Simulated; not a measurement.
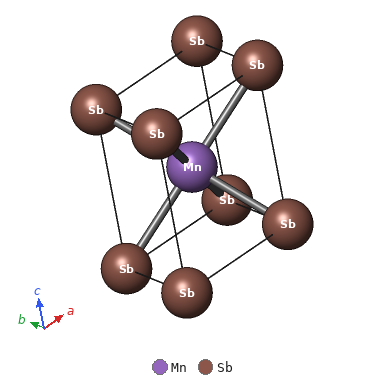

System: MnSb, space group Fm-3m (No. 225) (cell built by us, not taken from a database). The picture shows the cell.

Input file:
```
crystal:
  lattice:
    - [0.0, 2.7348463706, 2.7348463706]
    - [2.7348463706, 0.0, 2.7348463706]
    - [2.7348463706, 2.7348463706, 0.0]
  atoms:
    - { symbol: Mn, position: [0.5, 0.5, 0.5], spin: 4.01 }
    - { symbol: Sb, position: [0.0, 0.0, 0.0] }
basis:
  ecutwfc: 420
  ecutrho_ratio: 4
kpoints:
  mp_grid: { grid: [10, 10, 10] }
  band_path:
    path:
      - [[0.0, 0.0, 0.0], [0.5, 0.0, 0.5], [0.625, 0.25, 0.625]]
      - [[0.375, 0.375, 0.75], [0.0, 0.0, 0.0], [0.5, 0.5, 0.5], [0.5, 0.25, 0.75], [0.5, 0.0, 0.5]]
    npoints: 6
hamiltonian:
  xc: pbesol
scf:
  occupations: { method: gaussian, width: 0.05 }
  lower_state_search: "off"
output:
  forces: true
  stress: true
  eigenvalues: true
  populations: true
  eigenstates:
    nscf_kmesh: { grid: [10, 10, 10] }
    top_band: c34
    exchange_couplings: { magnetic: [{ site: 0 }] }
    magnetocrystalline_anisotropy: {}
magnetization:
  spin_polarized: true
checkpoint:
  read: start.run
  write: ck
  compress: false
  write_wavefunctions: false
  write_every: 100000
```

Launched with:
```bash
dft run input.yaml --threads 4 --pin off --max-ram 9216MiB --backend cpu --events-out ev --progress --plain --runs-dir out
```

Calculation: plane-wave density functional theory, PAW datasets, Gaussian smearing 0.05 eV: exchange couplings of a collinear magnet by the force theorem, energy is minus the sum of J e_i.e_j over ordered pairs of unit vectors (each pair twice, positive J parallel). Level: PBEsol, collinear spin. The state reached is ferromagnetic.

| setting | value |
| --- | --- |
| PAW set | soft_2 |
| wave cutoff | 420 eV |
| k mesh | 10×10×10 |

What does the calculation give for the exchange couplings J of atom 1 (Mn) to its nearest 10 shells of magnetic neighbours? The cases: 3.87 Å; 5.47 Å; 6.70 Å; 7.74 Å; 8.65 Å; 9.47 Å; 10.23 Å; 10.94 Å; 11.60 Å 1; 11.60 Å 2.

The nearest shell has J = 4.49 meV, which favours parallel moments. The least value, −0.6 meV, is that of 6.70 Å, and the largest, 15.7 meV, that of 5.47 Å. In rising order: 6.70 Å (−0.6), 10.94 Å (−0.5), 8.65 Å (−0.4), 11.60 Å 2 (−0.3), 10.23 Å (−0.2), 7.74 Å (0.1), 11.60 Å 1 (0.4), 9.47 Å (0.6), 3.87 Å (4.5), 5.47 Å (15.7), in meV. The number of such neighbours is 12 for 3.87 Å, 6 for 5.47 Å, 24 for 6.70 Å, 12 for 7.74 Å, 24 for 8.65 Å, 8 for 9.47 Å, 48 for 10.23 Å, 6 for 10.94 Å, 24 for 11.60 Å 1 and 12 for 11.60 Å 2. The partner atom is 1 in every case.

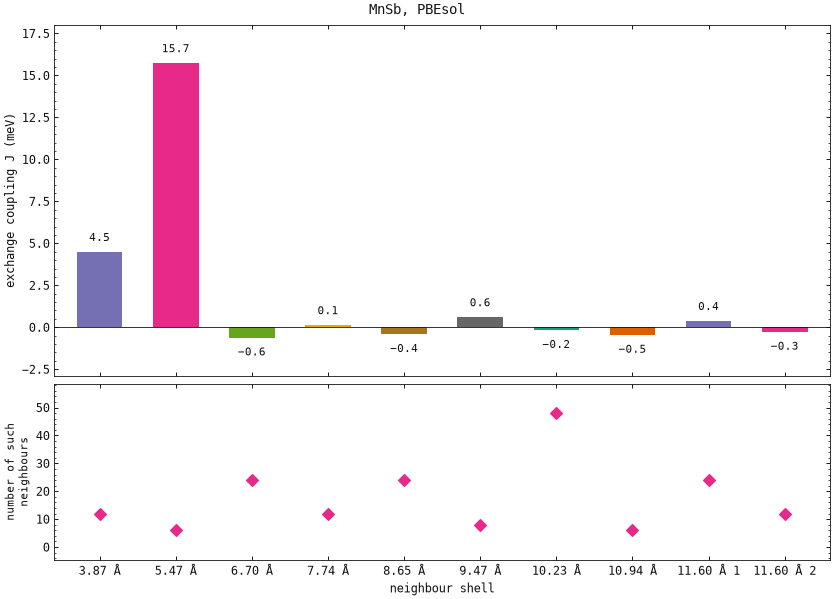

Note: a known weakness of the program can leave such a cell on a higher state; couplings not converged in the mesh; no spin-orbit coupling, which matters for these elements.

Run time: a run of the PBEsol single point behind this (2 atoms in its input) took 73 s of wall time on 4 threads of Arm Neoverse V2, with a peak memory of 1.5 GiB. The host was shared, so the time is rough. The program was a development build.
